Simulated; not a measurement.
Start from this file.

```cif
data_structure
_symmetry_space_group_name_H-M 'P 1'
_symmetry_Int_Tables_number 1
_cell_length_a 5.1669
_cell_length_b 5.2091
_cell_length_c 5.5635
_cell_angle_alpha 106.108
_cell_angle_beta 102.679
_cell_angle_gamma 116.735
_cell_volume 117.68
loop_
_atom_site_label
_atom_site_type_symbol
_atom_site_symmetry_multiplicity
_atom_site_Wyckoff_symbol
_atom_site_fract_x
_atom_site_fract_y
_atom_site_fract_z
_atom_site_occupancy
Ru1 Ru 1 a 0.00000 0.00000 0.00000 1
Ru2 Ru 1 a 0.97741 0.98544 0.49434 1
Ru3 Ru 1 a 0.48069 0.50352 0.00152 1
Ru4 Ru 1 a 0.46725 0.48373 0.49748 1
Ru5 Ru 1 a 0.06050 0.57263 0.13538 1
Ru6 Ru 1 a 0.07076 0.55727 0.65102 1
Ru7 Ru 1 a 0.56622 0.08524 0.15471 1
Ru8 Ru 1 a 0.55644 0.06246 0.64375 1
```

Question: Describe what this structure looks like.

Answer: The element is ruthenium. There is no symmetry operation other than the lattice translations (P1). It is a distorted form of a primitive hexagonal structure, space group P6_3/mmc (No. 194) within 0.25 Å: hexagonal close-packed (Mg type). The cell holds eight atoms.

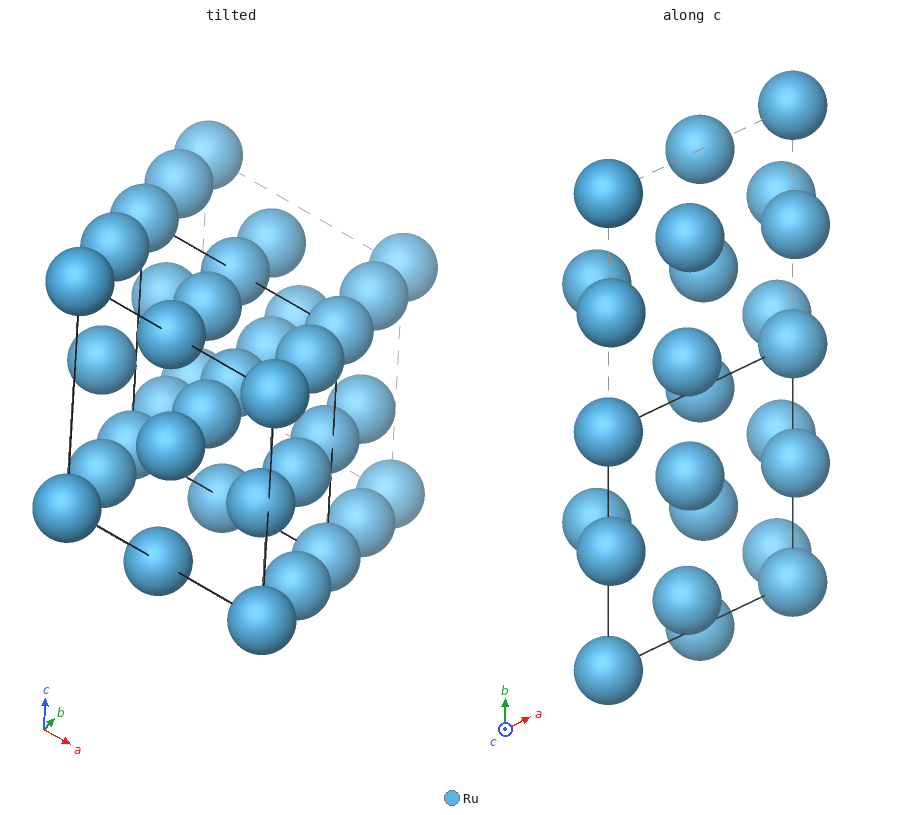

The crystal in a spheres-only representation, seen slightly off an axis and along the c axis. 1×2×1 cells are drawn; the solid outline is the unit cell. Colours: ruthenium blue.

The geometry is that of a known structure type with the cell strained and the atoms shaken on purpose, without relaxation. It was run through an electronic-structure code as a DFT input.

At this level of theory the cell isn't at rest (stretched, at -22 GPa and force components up to 1.1 eV/Å), so its distances can differ from those at equilibrium, the more so the softer the solid.

Run time: the run behind this (8 atoms in its input) took 86 s (wall time) on 2 threads (processor not recorded). Command: `dft run input.yaml --threads 2 --pin off --max-ram 2560MiB --backend cpu --events-out ev --progress --plain --runs-dir out`. The program was a development build.
